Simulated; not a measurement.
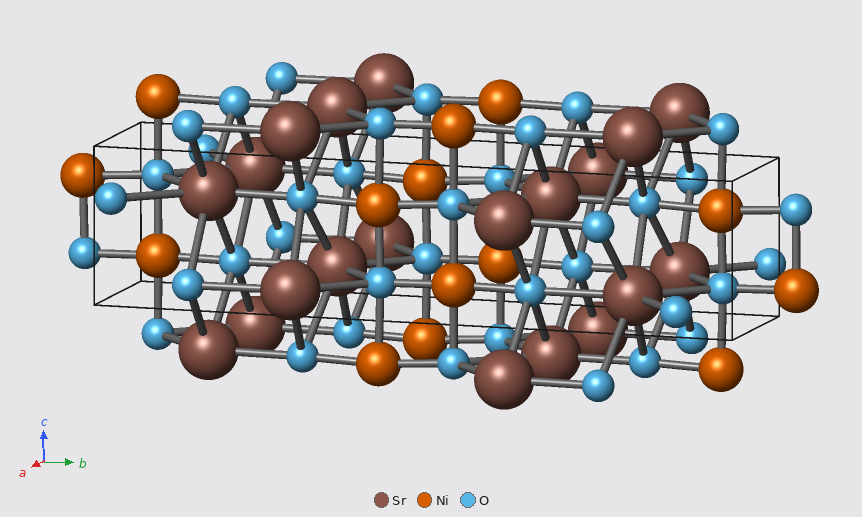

Crystal structure, ball-and-stick style, seen slightly off an axis. The drawn cell (a repeat of the simulation cell) is drawn as a box. Atoms of adjacent cells appear where they bond to atoms in the box.

Sticks mark Ni–O up to 2.42 Å, O–Sr up to 3.14 Å (cut-off distances).

The composition is SrNiO₂.

What lies around Sr?

Each Sr has seven O. Not all metal-metal contacts are counted.

How many neighbours does Ni have, and of what kind?

Four O in a distorted square planar arrangement. Not all metal-metal contacts are counted.

What kind of network do the bonds form?

With all bonds counted the structure is a three-dimensional framework. Leaving out the bonds to Sr, what remains is NiO2 chains along [001].

Shown is a known structure type with the cell strained and the atoms shaken on purpose, as it stood before any relaxation. The program was used for an electronic-structure calculation on it.

At this level of theory the cell isn't at rest (stretched, at -10 GPa and force components up to 1.1 eV/Å), so its distances can differ from those at equilibrium, the more so the softer the solid.

The run behind this (8 atoms in its input) took 91 s on one thread (processor not recorded). The program was a development build.
